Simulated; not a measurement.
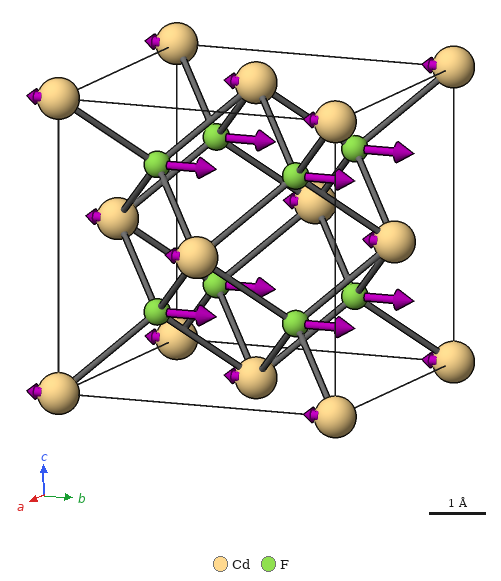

The lowest optical mode of a crystal of CdF$_{2}$ (a generated structure), space group Fm-3m (No. 225), at the zone centre. The purple arrows give the relative displacements of the atoms. Style: ball-and-stick. Shown: the conventional cell (4 times the calculation's cell), slightly off an axis. Lengths and directions refer to the drawn axes.

All numbers below come from DFT PBE+D3(BJ), scalar-relativistic, plane waves, PAW. Settings: plane-wave cutoff 420 eV; k-point mesh 10 × 10 × 10; occupations fixed; no spin polarisation.

Frequencies are those without the non-analytic (LO–TO) term.

> Is this crystal at a minimum with respect to the drawn distortion?

Yes: this softest mode has a real frequency, and so have all others here. That speaks for this wave vector alone: the rest of the zone isn't judged here. This is the T₁u mode (triply degenerate; one member of the set is drawn) at 205 cm⁻¹, the lowest optical level, infrared-active by symmetry. The F sublattice moves against the Cd sublattice, along b; the kinetic energy is shared as F 75 %, Cd 25 %.

Run time: the PBE+D3(BJ) phonon run behind this took 7.9 min of wall time on one thread of Arm Neoverse V2, with a peak memory of 1.2 GiB. The command was `dft run input.yaml --threads 1 --pin off --max-ram 2048MiB --backend cpu --events-out ev --progress --plain --runs-dir out`. The host was shared, and the program was a development build.
